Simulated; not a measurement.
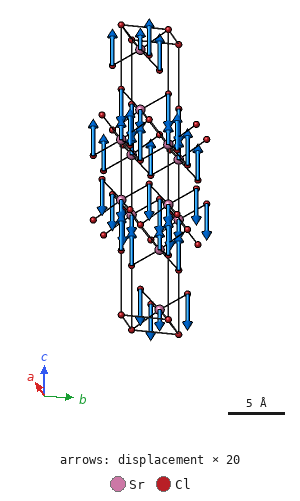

A relaxation of solid Sr2Cl3 (built on the tetradymite_166 type). The starting structure is drawn; blue arrows show the displacements (the part carried along by the change of the cell is left out), magnified 20 times.

A ball-and-stick model of the conventional cell (3 times the calculation's cell), seen from a free direction. Lengths and directions refer to the drawn axes.

Case: tetradymite type (R-3m, No. 166).

All numbers below come from DFT PBE, scalar-relativistic, plane waves, PAW. Set-up: plane-wave cutoff 420 eV; k-point mesh 12 × 12 × 12; occupations gaussian; smearing width 0.1 eV; no spin polarisation; cell and atoms relaxed; force threshold 0.01 eV/Å; at most 80 steps.

> Describe the change and its energy.

The largest moves relative to the cell, 0.18 Å, are those of Cl atoms. Largest moves by element: Cl 0.18 Å, Sr 0.11 Å. Cell: a = b 4.499 → 4.495 Å (−0.1 %), c 27.712 → 29.433 Å (+6.2 %). Volume +6.0 %. The space group stays R-3m (No. 166). Over 7 accepted moves (9 points after the start) the energy falls by 1.8 meV per atom. Largest force component: 0.019 eV/Å at the start, 0.0018 eV/Å at the end. Pressure: 0.13 GPa at the start and 0.01 GPa at the end. The line search rejected the trial step at point 3 of the run, counted from 0. At 1 point the geometry stayed and the basis and grid were re-selected for the new cell (energy shift of 0.1 meV per atom at most each time).

Limits of the set-up: an odd number of electrons was run without spin polarisation, which fails if the electron would localise.

Timing: the PBE cell relaxation behind this (5 atoms in its input) took 3.7 min of wall time on one thread of Intel Xeon 6975P-C (Granite Rapids), with a peak memory of 0.9 GiB. Launch command: `dft run input.yaml --threads 1 --pin off --max-ram 2560MiB --backend cpu --events-out ev --progress --plain --runs-dir out`. The host was shared, so the time is rough. The program was a development build.
